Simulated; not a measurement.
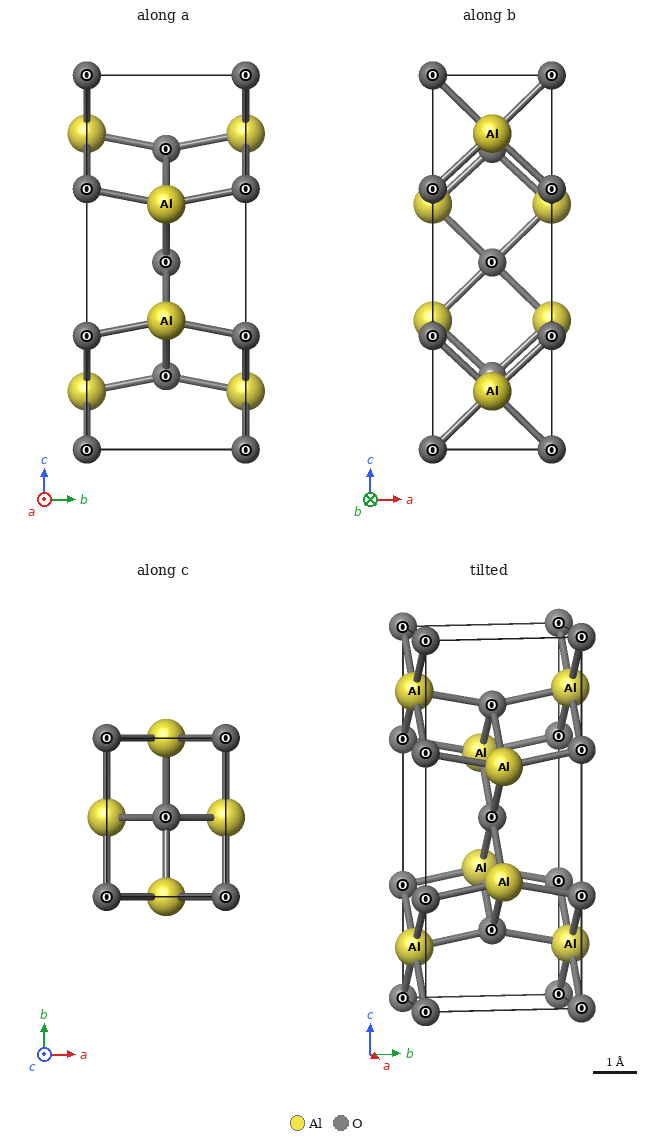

The structure above is drawn in ball-and-stick style and viewed along the a axis, along the b axis, along the c axis and slightly off an axis. One conventional unit cell is framed, with atoms on its boundary repeated.

Lattice parameters: a = 2.799 Å, b = 3.736 Å, c = 8.804 Å, α = 90.00°, β = 90.00°, γ = 90.00°.

**Transcribe the picture into a table of Wyckoff sites, with free fractional coordinates to two decimals.**

Space group Immm (No. 71).
```json
{"atom": "Al", "site": "4j", "x": "0.50", "y": "0.00", "z": "0.16"}
{"atom": "O", "site": "2a", "x": "0.00", "y": "0.00", "z": "0.00"}
{"atom": "O", "site": "4i", "x": "0.50", "y": "0.50", "z": "0.20"}
```

The initial geometry was a structure type filled with these elements by a generator (whether the compound takes this form wasn't checked). It is drawn as it came out of a relaxation with the program, DFT PBE, scalar-relativistic, plane waves, PAW.

Run time: the PBE cell relaxation behind this (5 atoms in its input) took 24 s of wall time on one thread of AMD EPYC 7B13 (Zen 3), with a peak memory of 0.46 GiB. The host was shared, and the program was a development build.
